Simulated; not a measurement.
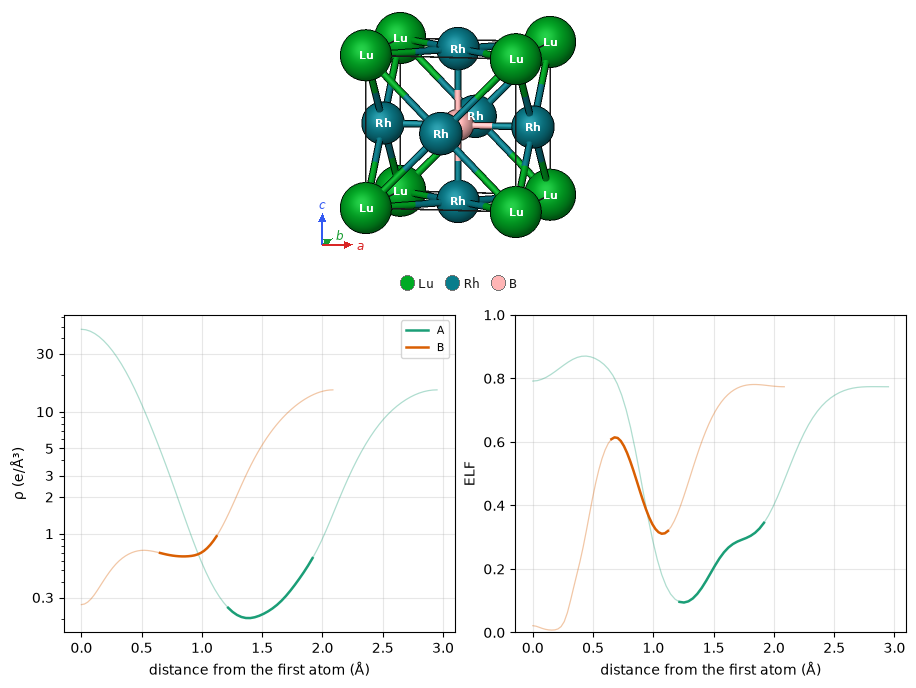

Figure. LuBRh3. Valence electron density and electron localisation function along straight lines between neighbouring atoms. Thin, pale parts lie inside the atomic spheres. The structure is drawn too.

Space group Pm-3m; a generated structure, not necessarily the stable one; computed without spin polarisation.

Computed with DFT PBE, scalar-relativistic, plane waves, PAW.

In a PAW calculation such maps are meaningful between the atoms, not at the nuclei.

Input

```
crystal:
  lattice:
    - [4.15074821, 0.0, 0.0]
    - [0.0, 4.15074821, 0.0]
    - [0.0, 0.0, 4.15074821]
  atoms:
    - { symbol: Lu, position: [0.0, 0.0, 0.0] }
    - { symbol: Rh, position: [0.0, 0.5, 0.5] }
    - { symbol: Rh, position: [0.5, 0.0, 0.5] }
    - { symbol: Rh, position: [0.5, 0.5, 0.0] }
    - { symbol: B, position: [0.5, 0.5, 0.5] }
basis:
  ecutwfc: 420
kpoints:
  mp_grid: { grid: [8, 8, 8] }
hamiltonian:
  xc: pbe
scf:
  occupations: { method: gaussian, width: 0.05 }
output:
  forces: true
  stress: true
  eigenvalues: true
  write_density: true
  write_potential: true
  elf: true
  volumetric_format: npy
relax:
  adjacent_minimum: "off"
  f_tol: 0.005
  max_steps: 80
  cell: { stress_tol: 0.05 }
```

Command:

```sh
dft run input.yaml --threads 8 --pin off --max-ram 14336MiB --backend cpu --events-out ev --progress --plain --runs-dir out
```

Below, planes, directions and counts refer to the conventional cell (a = 4.17 Å, b = 4.17 Å, c = 4.17 Å, α = 90.00°, β = 90.00°, γ = 90.00°).

The fields are those of the run's last geometry, not of the input's.

**Which curve belongs to which contact (B–Rh and Lu–Rh)? The first atom named is at distance zero.**

Curve A: Lu–Rh (2.95 Å): the density is about 0.21 e/Å³ at the midpoint; the ELF is about 0.20 at the midpoint (no shared electron pair shows on this line). Curve B: B–Rh (2.09 Å): ρ at the midpoint is about 0.76 e/Å³, with its minimum of 0.65 e/Å³ about 0.8 Å from B; the ELF peaks at about 0.60 in the valence shell of B, 0.7 Å from its nucleus, and drops to about 0.30 between the two atoms.

The PBE cell relaxation behind this (5 atoms in its input) took 6.3 s of wall time on 8 threads of Intel Xeon Platinum 8259CL (Skylake/Cascade Lake), with a peak memory of 0.61 GiB. The host was shared, and the program was a development build.
